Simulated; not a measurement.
Single-point calculation, with input and output: NiSi₃

The run: single-point calculation of NiSi₃ (4 atoms in the cell). Method and program: DFT PBEsol, scalar-relativistic, plane waves, PAW, spin-polarised.

The structure was built on a prototype by a generator; it need not be a known phase. It belongs to a series of runs on one base structure; here: large parallel starting moments. Figures and captions count atoms from 1; the log counts them from 0 in places.

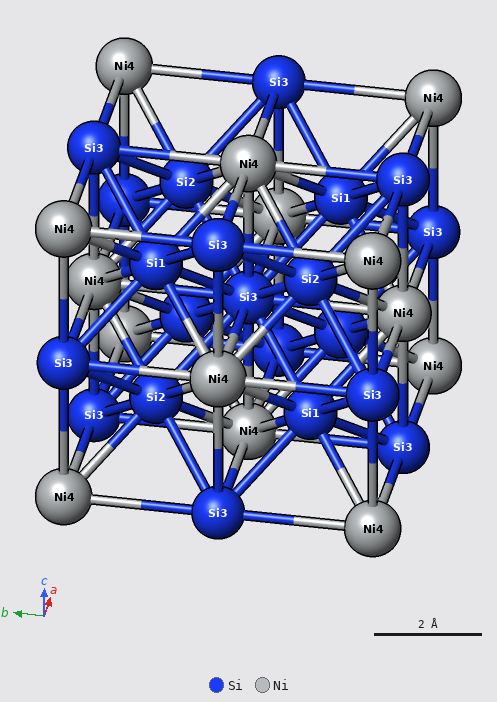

Fig. 1: The structure (ball-and-stick view of the cell 4 times as large as that of the calculation, set on its symmetry axes, seen at an oblique angle; atoms are numbered from 1 in the order of the input). An atom can appear more than once, as a periodic image.

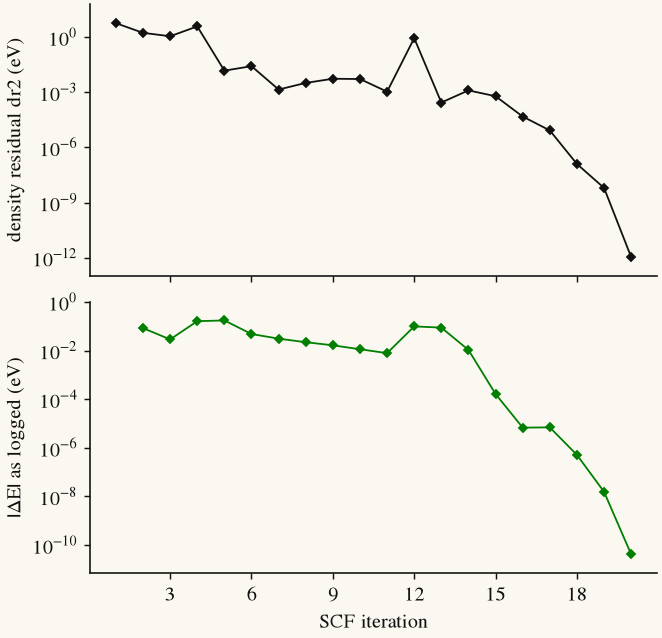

Fig. 2: Convergence of the self-consistent field: density residual dr2 and size of the energy change against the SCF iteration. The residual falls unevenly and jumps up by a factor of two or more 4 times on the way down.

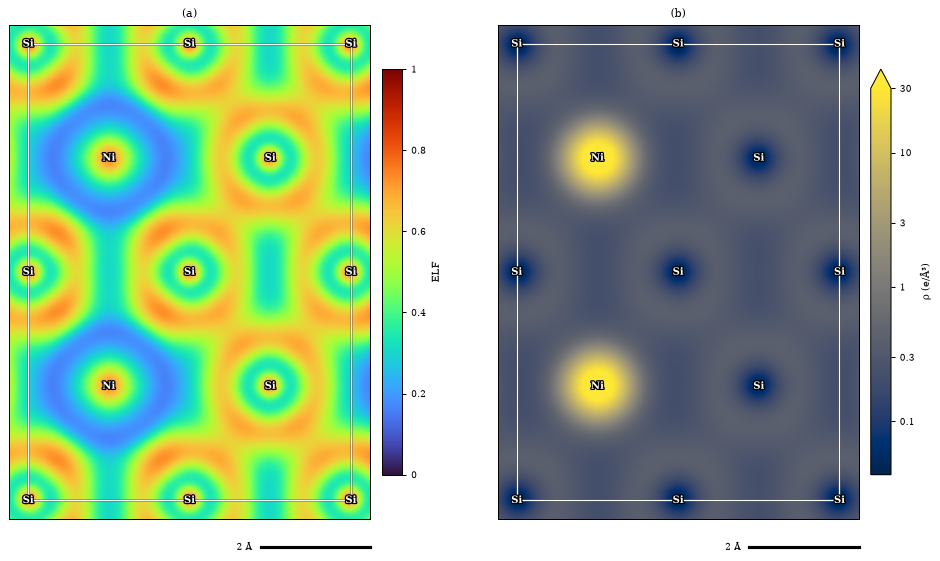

Fig. 3: (a) ELF; (b) valence pseudo-density on the (011) plane of the conventional cell. The section cuts through Si and Ni sites. Si–Si (2.56 Å): ρ is about 0.34 e/Å³ halfway, a local maximum along the line; the ELF peaks at about 0.70 between the atoms. Si–Ni (2.56 Å): ρ at the midpoint is about 0.32 e/Å³; the ELF is about 0.45 at the midpoint. Si–Ni (2.95 Å): the density is about 0.21 e/Å³ at the midpoint; the ELF peaks at about 0.65 in the valence shell of Si, 0.9 Å from its nucleus, and drops to about 0.15 between the two atoms. Away from the nuclei the density in this plane falls to 0.21 e/Å³ at its lowest. The strong features right at Ni lie inside the PAW spheres (semicore, d or f shells) and say nothing about bonding. The plotted fields are those of the smooth pseudo-waves, so they aren't physical inside the PAW spheres.

The input that produced these results follows, with the program's output.

**Input file**
```yaml
crystal:
  lattice:
    - [0.0, 2.9546283616, 2.9546283616]
    - [2.9546283616, 0.0, 2.9546283616]
    - [2.9546283616, 2.9546283616, 0.0]
  atoms:
    - { symbol: Si, position: [0.25, 0.25, 0.25] }
    - { symbol: Si, position: [0.75, 0.75, 0.75] }
    - { symbol: Si, position: [0.5, 0.5, 0.5] }
    - { symbol: Ni, position: [0.0, 0.0, 0.0], spin: 2.5 }
basis:
  ecutwfc: 420
kpoints:
  mp_grid: { grid: [12, 12, 12] }
hamiltonian:
  xc: pbesol
scf:
  occupations: { method: gaussian, width: 0.1 }
  lower_state_search: "off"
output:
  forces: true
  stress: true
  eigenvalues: true
  populations: true
  write_density: true
  write_potential: true
  elf: true
  volumetric_format: npy
magnetization:
  spin_polarized: true
```

Command:
```bash
dft run input.yaml --threads 1 --pin off --max-ram 2560MiB --backend cpu --events-out ev --progress --plain --runs-dir out
```

**The program's output**
```
Engine: dft, aarch64-unknown-linux-gnu
Pseudopotentials: kind: paw
Pseudopotential: Si, paw, valence charge 4, recommended cutoff 420 eV (normal), Si.paw
Pseudopotential: Ni, paw, valence charge 18, recommended cutoff 420 eV (normal), Ni.paw
Functional definition: PBEsol
  exchange = pbesol_x
  correlation = pbesol_c
Crystal: 4 atoms, lattice volume = 51.587 Å³
Basis set: ecut = 420 eV, 965 PW (Γ), exchange–correlation on 60×60×60 points (8 copies of the dense FFT grid, shifted against one another)
Bands: 21, of which v1, the nominal top of the filled ones, is band 15 counted from 1 (14 counted from 0)
Symmetry: 48 space group operations
Space group: Fm-3m (ITA 225), of the structure as read, at distance tolerance 3.7e-5 Å
Magnetic group: BNS 225.116 (UNI 1618), of the structure as read, at distance tolerance 3.7e-5 Å
k-points: 72 of 1728
Non-local potential: Si, projectors of the file, l = 0: 2, l = 1: 2, l = 2: 2
Non-local potential: Ni, projectors of the file, l = 0: 3, l = 1: 2, l = 2: 3, l = 3: 1
PAW form: soft (Blöchl's): semilocal exchange-correlation on the pseudo side does not see the compensation charge
PAW frozen core: Si, regenerated for the run's functional, and the local potential with it (the file was generated under x = pbe(κ = 0.804, μ = 0.2195149727645171), c = pbe(β = 0.06672455060314922))
PAW frozen core: Ni, regenerated for the run's functional, and the local potential with it (the file was generated under x = pbe(κ = 0.804, μ = 0.2195149727645171), c = pbe(β = 0.06672455060314922))
PAW one-centre angular grid: Si, 110 points (default); XC on 64 Gauss nodes
PAW one-centre angular grid: Ni, 590 points (default); XC on 64 Gauss nodes
Initial density: superposition of atomic densities (chi_scale 0.1, normalization cell)
Starting moments: Σ|m| = 2.5 μB on 1 of 4 sites
Initial wavefunctions: pseudopotential atomic-orbital guess
Functional: x = pbesol(κ = 0.804, μ = 0.12345679012345678), c = pbesol(β = 0.046)
SCF iter   1: F=—  HF=-7668.455521 eV  |F-HF|=—  |Δ(HF+E_count)|=         —  Δρ=1.74e-1 (↑7.04e-2 ↓1.74e-1)  dr2=5.70e0  dr2_m=6.93e0  M=0.500 μB ∫|m|=0.634 μB  β_m=0.30  ethr=3.10e-3  ⟨swp⟩=5.7  Hψ=14051  notcnv=0
preconditioner: auto → Kerker (q_TF=auto, 2.493 Å⁻¹)  [metal: Δε(μ)=0.002 eV  Ē_g=8.482 eV  σ=0.100 eV  W_gap=0.01  n_scr=14 (ndim 8)  ℏωp=24.2 eV  f_vac=0.000  D(μ)=1.70/eV (n_scr^D=14)]
spin=Collinear: Kerker preconditioning applied to the charge; magnetization (m = ρ↑ − ρ↓) channel mixes plain (no charge-response kernel on spin).
SCF iter   2: F=—  HF=-7668.538971 eV  |F-HF|=—  |Δ(HF+E_count)|=   8.35e-2  Δρ=9.58e-2 (↑9.58e-2 ↓2.70e-2)  dr2=1.70e0  dr2_m=1.63e0  M=0.891 μB ∫|m|=1.058 μB  β_m=0.30  ethr=3.10e-3  ⟨swp⟩=2.9  Hψ=7076  notcnv=0  defer=150
SCF iter   3: F=—  HF=-7668.510230 eV  |F-HF|=—  |Δ(HF+E_count)|=   2.87e-2  Δρ=8.75e-2 (↑5.07e-2 ↓8.75e-2)  dr2=1.11e0  dr2_m=2.22e0  M=0.509 μB ∫|m|=0.646 μB  β_m=0.30  ethr=3.10e-3  ⟨swp⟩=2.1  Hψ=5751  notcnv=0  defer=138
SCF iter   4: F=—  HF=-7668.671312 eV  |F-HF|=—  |Δ(HF+E_count)|=   1.61e-1  Δρ=7.36e-2 (↑7.36e-2 ↓2.25e-2)  dr2=3.81e0  dr2_m=3.26e-1  M=0.846 μB ∫|m|=0.986 μB  β_m=0.30  ethr=3.10e-3  ⟨swp⟩=2.8  Hψ=5369  notcnv=0  defer=137
SCF iter   5: F=—  HF=-7668.497853 eV  |F-HF|=—  |Δ(HF+E_count)|=   1.73e-1  Δρ=4.41e-2 (↑3.88e-2 ↓4.41e-2)  dr2=1.49e-2  dr2_m=8.13e-1  M=0.509 μB ∫|m|=0.636 μB  β_m=0.30  ethr=3.10e-3  ⟨swp⟩=2.2  Hψ=4985  notcnv=0  defer=140
SCF iter   6: F=—  HF=-7668.545664 eV  |F-HF|=—  |Δ(HF+E_count)|=   4.78e-2  Δρ=3.65e-2 (↑3.65e-2 ↓2.84e-2)  dr2=2.61e-2  dr2_m=4.98e-1  M=0.473 μB ∫|m|=0.585 μB  β_m=0.30  ethr=4.97e-5  ⟨swp⟩=2.5  Hψ=4962  notcnv=0  defer=140
SCF iter   7: F=—  HF=-7668.576443 eV  |F-HF|=—  |Δ(HF+E_count)|=   3.08e-2  Δρ=2.90e-2 (↑2.90e-2 ↓2.71e-2)  dr2=1.40e-3  dr2_m=3.72e-1  M=0.403 μB ∫|m|=0.503 μB  β_m=0.30  ethr=4.97e-5  ⟨swp⟩=1.5  Hψ=3568  notcnv=0  defer=140
SCF iter   8: F=—  HF=-7668.598465 eV  |F-HF|=—  |Δ(HF+E_count)|=   2.20e-2  Δρ=2.54e-2 (↑2.26e-2 ↓2.54e-2)  dr2=3.21e-3  dr2_m=2.72e-1  M=0.348 μB ∫|m|=0.436 μB  β_m=0.30  ethr=4.66e-6  ⟨swp⟩=2.4  Hψ=5131  notcnv=0  defer=140
SCF iter   9: F=—  HF=-7668.614827 eV  |F-HF|=—  |Δ(HF+E_count)|=   1.64e-2  Δρ=2.20e-2 (↑1.85e-2 ↓2.20e-2)  dr2=5.40e-3  dr2_m=1.94e-1  M=0.305 μB ∫|m|=0.381 μB  β_m=0.30  ethr=4.66e-6  ⟨swp⟩=2.1  Hψ=3935  notcnv=0  defer=140
SCF iter  10: F=—  HF=-7668.626115 eV  |F-HF|=—  |Δ(HF+E_count)|=   1.13e-2  Δρ=1.87e-2 (↑1.54e-2 ↓1.87e-2)  dr2=5.23e-3  dr2_m=1.37e-1  M=0.268 μB ∫|m|=0.334 μB  β_m=0.30  ethr=4.66e-6  ⟨swp⟩=2.0  Hψ=4081  notcnv=0  defer=140
Mixer restart at iter 10: flushing history
spin-set hold released at iteration 10 (site moments contracting): the magnetisation degrees of freedom join the quasi-Newton model from the next iteration; the mixer history was flushed
SCF iter  11: F=—  HF=-7668.633938 eV  |F-HF|=—  |Δ(HF+E_count)|=   7.82e-3  Δρ=1.50e-2 (↑1.50e-2 ↓1.31e-2)  dr2=1.07e-3  dr2_m=9.36e-2  M=0.240 μB ∫|m|=0.298 μB  β_m=0.60  ethr=4.66e-6  ⟨swp⟩=2.1  Hψ=4572  notcnv=0  defer=138
SCF iter  12: F=—  HF=-7668.732108 eV  |F-HF|=—  |Δ(HF+E_count)|=   9.82e-2  Δρ=3.21e-2 (↑1.70e-2 ↓3.21e-2)  dr2=8.76e-1  dr2_m=2.78e-2  M=0.098 μB ∫|m|=0.125 μB  β_m=0.14  ethr=3.58e-6  ⟨swp⟩=3.7  Hψ=7454  notcnv=0  defer=143  recentre
SCF iter  13: F=—  HF=-7668.644354 eV  |F-HF|=—  |Δ(HF+E_count)|=   8.78e-2  Δρ=1.03e-2 (↑1.03e-2 ↓9.32e-3)  dr2=2.75e-4  dr2_m=4.57e-2  M=0.179 μB ∫|m|=0.221 μB  β_m=0.49  ethr=3.58e-6  ⟨swp⟩=3.3  Hψ=8129  notcnv=0  defer=146
SCF iter  14: F=—  HF=-7668.654912 eV  |F-HF|=—  |Δ(HF+E_count)|=   1.06e-2  Δρ=1.56e-3 (↑1.56e-3 ↓4.79e-4)  dr2=1.26e-3  dr2_m=2.51e-4  M=0.025 μB ∫|m|=0.033 μB  β_m=0.74  ethr=9.15e-7  ⟨swp⟩=2.9  Hψ=6014  notcnv=0  defer=143
SCF iter  15: F=—  HF=-7668.655075 eV  |F-HF|=—  |Δ(HF+E_count)|=   1.63e-4  Δρ=7.23e-4 (↑7.23e-4 ↓5.68e-4)  dr2=6.07e-4  dr2_m=1.75e-5  M=0.009 μB ∫|m|=0.011 μB  β_m=0.87  ethr=9.15e-7  ⟨swp⟩=2.3  Hψ=4281  notcnv=0  defer=143
SCF iter  16: F=—  HF=-7668.655068 eV  |F-HF|=—  |Δ(HF+E_count)|=   6.76e-6  Δρ=1.88e-4 (↑1.88e-4 ↓1.69e-4)  dr2=4.76e-5  dr2_m=3.96e-7  M=0.001 μB ∫|m|=0.001 μB  β_m=0.93  ethr=9.15e-7  ⟨swp⟩=2.2  Hψ=4007  notcnv=0  defer=143
SCF iter  17: F=—  HF=-7668.655075 eV  |F-HF|=—  |Δ(HF+E_count)|=   6.92e-6  Δρ=1.05e-4 (↑4.92e-5 ↓1.05e-4)  dr2=8.35e-6  dr2_m=4.59e-7  M=0.001 μB ∫|m|=0.001 μB  β_m=0.83  ethr=1.59e-7  ⟨swp⟩=1.0  Hψ=2877  notcnv=0  defer=143
SCF iter  18: F=—  HF=-7668.655075 eV  |F-HF|=—  |Δ(HF+E_count)|=   5.11e-7  Δρ=1.79e-5 (↑1.79e-5 ↓4.04e-6)  dr2=1.25e-7  dr2_m=4.60e-8  M=0.000 μB ∫|m|=0.000 μB  β_m=0.92  ethr=2.78e-8  ⟨swp⟩=1.7  Hψ=3277  notcnv=0  defer=143
iter 19 did not close the SCF: its close was put off for a magnetic moment that had not settled (scf_convergence_deferred on its scf_iter line)
SCF iter  19: F=-7668.655075 eV  HF=-7668.655075 eV  |F-HF|=5.00e-9  |Δ(HF+E_count)|=   1.55e-8  Δρ=2.10e-6 (↑2.10e-6 ↓1.75e-6)  dr2=6.23e-9  dr2_m=2.15e-10  M=0.000 μB ∫|m|=0.000 μB  β_m=0.96  ethr=3.33e-10  ⟨swp⟩=11.0  Hψ=17909  notcnv=0
SCF iter  20: F=-7668.655075 eV  HF=-7668.655075 eV  |F-HF|=2.73e-12  |Δ(HF+E_count)|=  4.18e-11  Δρ=1.02e-7 (↑1.02e-7 ↓6.35e-8)  dr2=1.08e-12  dr2_m=2.53e-12  M=0.000 μB ∫|m|=0.000 μB  ethr=2.08e-11  ⟨swp⟩=4.9  Hψ=13146  notcnv=0
WARN: the starting moments were not kept: the SCF closed with an absolute magnetisation of 1.2e-6 μB, where they sum to 2.5 μB in size (1 site). That is at most 0.1 of that sum. Measured as dr2_m measures the in/out step, that magnetisation stands 1.1e-13 eV from none, at or under the dr2_threshold of 1.0e-7 eV: it is no larger than a step whose dr2_m would equal this threshold. The system may hold no moment; this SCF shows only that its start led to no more than that. To try another start: raise the starting moments (crystal.atoms[].spin, magnetization.per_species, magnetization.initial_magnetization, or on a non-collinear deck that types none of these the spinor_matrix: blocks that start its atoms; where the total moment is fixed, keep their sum and leave initial_magnetization as it is; typed ones take the place of any that the run laid by itself, positive ones on a crystal's lanthanoids without a Hubbard term where scf.initial_density.shell_occupations: [] is typed) or, if the notice of its spin-set hold's release reads "site moments contracting" or "site moments show no strong build", lengthen the hold (scf.mixing.spin_hold: { on: { confirm: 4 } }). Each may lead to a state that holds a moment. A second SCF, from the converged charge density, with the starting moments and any scf.initial_density.shell_occupations laid on it anew, would have followed, and was not run: the deck does not ask for one (magnetization.retry_lost_moments is false, the default). To let it run, set magnetization.retry_lost_moments: true and run the deck again, where that key's refused combinations let it; where memory then withholds it, that run's warning says so.
SCF 1 converged in 20 iterations: F = -7668.655075 eV  dr2 = 1.08e-12
  greatest PAW one-centre occupation: 1.001 electrons in one spin orbital (limit 2), on the Ni atom at site 3 (counted from 0), in its partial waves of l = 1
SCF converged after 20 iterations
Magnetization: 0.0000 μB (15.0000 up, 15.0000 down)
Absolute magnetization: 0.0000 μB (∫|ρ↑−ρ↓|, with the PAW one-centre terms)
Spin contamination: 0.0000 ħ² per cell (⟨S²⟩ above its minimum at these occupations)
Per-site moments (μB) at R_I (Å): [(-8.456628794330569e-9, 1.055498078203633), (-8.45662879578363e-9, 1.0554980782036325), (-2.22570991902113e-8, 1.0554980782036325), (2.962054337357376e-7, 1.0554980782036327)]
Free energy (F): -7668.655075 eV
Harris-Foulkes:  -7668.655075 eV  (|F-HF|=2.73e-12)
Internal energy: -7668.640027 eV  (E = F + TS)
E sigma→0 (E₀):  -7668.647551 eV
Entropy (-TS):   -0.015048 eV (-3.762 meV/atom)
Fermi energy:    13.086697 eV
--- Per-component energies (eV) ---
  E_band       = -295.907404
  E_kinetic    = 411.049559
  E_local      = -4957.149153  (includes V_loc(G=0)·N_el)
  E_nonlocal   = 717.231108
  E_hartree    = 2162.243949
  E_xc         = -252.881808
  E_vxc        = -255.325459  (∫ρ·V_xc dr)
  E_paw        = -3093.754734  (= ΣΔE_a)
  E_vpaw       = -536.201891  (= ΣTr[D̂ρ^β])
  E_aug_tail   = 0.000511  (compensation charges beyond the density's cutoff)
  E_ewald      = -2655.671429
  E_core_change = 0.291971  (= ΣΔE_core)
  E_smearing   = -0.015048  (= −TS)
  E_closure    = -0.000000  (closes the sum)
  Σ components = -7668.655075   (vs F -7668.655075, Δ=0.00e0)
--- Forces (eV/Å), atoms counted from 1 ---
  atom   1  Si    -0.00000000    -0.00000000    -0.00000000
  atom   2  Si    -0.00000000    -0.00000000    -0.00000000
  atom   3  Si     0.00000000    -0.00000000     0.00000000
  atom   4  Ni    -0.00000000     0.00000000     0.00000000
  max |Σ_I F_I| component: 2.78e-17 eV/Å
--- Stress (GPa, compression-positive) ---
        0.010626       0.000000      -0.000000
       -0.000000       0.010626      -0.000000
        0.000000      -0.000000       0.010626
  P = ⅓ Tr σ = 0.0106 GPa (0.106 kbar)
--- Band table (eV; the first three rows and the last of 144) ---
  k-point 0 ↑: bands = ["-90.0887", "-50.6491", "-50.6491", "-50.6491", "-1.2713", "8.6023", "8.6023", "8.6023", "10.2168", "10.4686", "10.4686", "10.8647", "10.8647", "10.8647", "12.6050", "13.4413", "13.4413", "13.4413", "14.9472", "14.9472", "14.9472"]
  k-point 1 ↑: bands = ["-90.0887", "-50.6491", "-50.6491", "-50.6491", "-1.1855", "7.9486", "8.5806", "8.5806", "10.2125", "10.2125", "10.3107", "10.7430", "11.1899", "11.1899", "12.9174", "13.3895", "13.3895", "13.6754", "14.7535", "14.7535", "15.1651"]
  k-point 2 ↑: bands = ["-90.0887", "-50.6491", "-50.6491", "-50.6491", "-0.9291", "6.7179", "8.5065", "8.5065", "9.7632", "9.9726", "9.9726", "11.2956", "11.5988", "11.5988", "12.6507", "13.1028", "13.1028", "14.6472", "14.7105", "14.7105", "16.0267"]
  k-point 71 ↓: bands = ["-90.0887", "-50.6493", "-50.6493", "-50.6492", "3.0846", "3.4931", "3.4931", "5.4996", "9.8250", "9.8250", "10.5833", "10.6138", "11.1906", "13.0699", "13.0699", "13.1335", "14.0023", "17.2487", "19.2540", "19.2540", "19.3389"]
--- Löwdin populations: 4 sites ---
  site symbol       q [e]    m [muB]
     0     Si      4.0211     0.0000
     1     Si      4.0211     0.0000
     2     Si      4.0004     0.0000
     3     Ni     17.4632     0.0000
  spilling = 0.016470 (of n_electrons = 30.000000)
```

**File populations.tsv**
```
# site	symbol	l	j	q_up	q_dn
# orbitals = lowdin
# n_electrons = 30.000000
# spilling = 0.016470
0	Si	0_3S	-	0.726043	0.726043
0	Si	1_3P	-	1.284523	1.284522
1	Si	0_3S	-	0.726043	0.726043
1	Si	1_3P	-	1.284523	1.284522
2	Si	0_3S	-	0.704913	0.704913
2	Si	1_3P	-	1.295311	1.295311
3	Ni	0_3S	-	0.995497	0.995497
3	Ni	0_4S	-	0.283858	0.283858
3	Ni	1_3P	-	2.997589	2.997589
3	Ni	2_3D	-	4.454651	4.454651
```

**Results in brief**

| quantity | value |
| --- | --- |
| outcome | converged |
| space group (tolerance 0.01 Å) | Fm-3m (225) |
| electrons treated | 30 |
| free energy | −7668.6551 eV |
| Fermi energy | 13.087 eV |
| gap on the k-point mesh | none (metallic) |
| net moment of the cell | 0.00 μB |
| integrated absolute moment | 0.00 μB |
| pressure | 0.01 GPa |
| largest force (length of the vector) | under 0.001 eV/Å |
| hardware | 1 thread of Arm Neoverse V2, 24 GiB of memory available, shared host |
| wall time | 17 s |
| peak memory | 0.41 GiB |

**Notes**

The program warns: starting moments were lost or changed.
